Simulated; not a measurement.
Input file:

```
crystal:
  lattice:
    - [5.0982486812, 0.0, 0.0]
    - [0.0, 6.3256982542, 0.0]
    - [0.0, 0.0, 3.9966411574]
  atoms:
    - { symbol: Sb, position: [0.2146538145, 0.3680877983, 0.0] }
    - { symbol: Sb, position: [0.7853461855, 0.6319122017, 0.0] }
    - { symbol: Sb, position: [0.7146538145, 0.1319122017, 0.5] }
    - { symbol: Sb, position: [0.2853461855, 0.8680877983, 0.5] }
    - { symbol: Pt, position: [0.0, 0.0, 0.0] }
    - { symbol: Pt, position: [0.5, 0.5, 0.5] }
basis:
  ecutwfc: 420
kpoints:
  mp_grid: { grid: [6, 6, 8] }
hamiltonian:
  xc: pbe
scf:
  occupations: { method: gaussian, width: 0.1 }
output:
  forces: true
  stress: true
  eigenvalues: true
  write_density: true
  write_potential: true
  elf: true
  volumetric_format: npy
relax:
  adjacent_minimum: "off"
  f_tol: 0.01
  max_steps: 30
  cell: { stress_tol: 0.1, fix: [volume] }
```

Run with:

```sh
dft run input.yaml --threads 1 --pin off --max-ram 2560MiB --backend cpu --events-out ev --progress --plain --runs-dir out
```

Below, planes, directions and counts refer to the conventional cell (a = 5.08 Å, b = 6.34 Å, c = 4.00 Å, α = 90.00°, β = 90.00°, γ = 90.00°).

The fields are those of the relaxed geometry.

Space group Pnnm; a generated structure, not necessarily the stable one; changed on purpose from its base cell (volume × 0.88, shape and atoms relaxed); computed pressure about 18 GPa in this cell.

All numbers below come from DFT PBE, scalar-relativistic, plane waves, PAW.

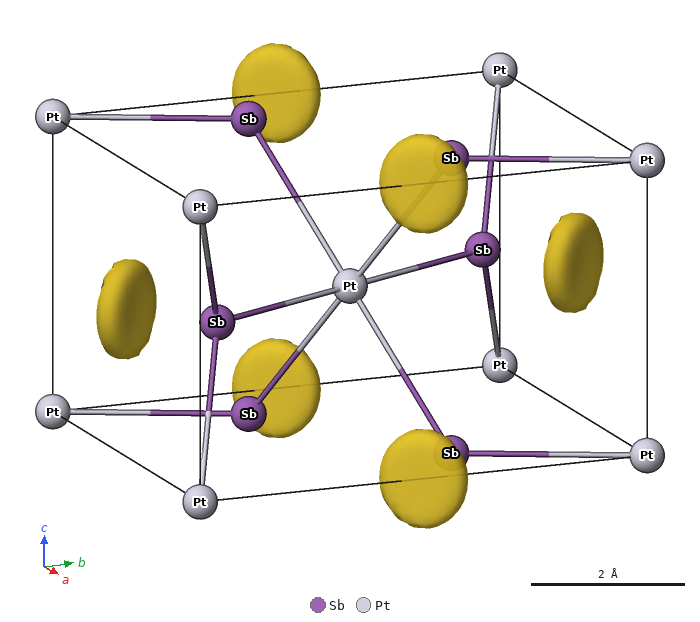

Sb2Pt. Isosurface of the ELF at 0.6 (yellow), seen slightly off an axis. Only the valence region is drawn (cores and ρ < 0.01 e/Å³ removed). Sticks mark near contacts.

In a PAW calculation such maps are meaningful between the atoms, not at the nuclei.

> Identify the bonds, lone pairs and shells in this picture.

The surface consists of two regions between bonded Sb–Sb atoms, counted in one cell of 6 atoms. Regions shared between cells count once. Along the contacts the grid gives the following. Sb–Pt (2.57 Å): the ELF is about 0.45 at the midpoint. Sb–Sb (2.75 Å): the ELF peaks at about 0.75 between the atoms.

> Does the calculation give a band gap?

It has no gap at the Fermi level in this calculation.

Cost: the PBE fixed-volume relaxation behind this (6 atoms in its input) took 2.3 min of wall time on one thread of Arm Neoverse V2, with a peak memory of 0.67 GiB. The host was shared, and the program was a development build.
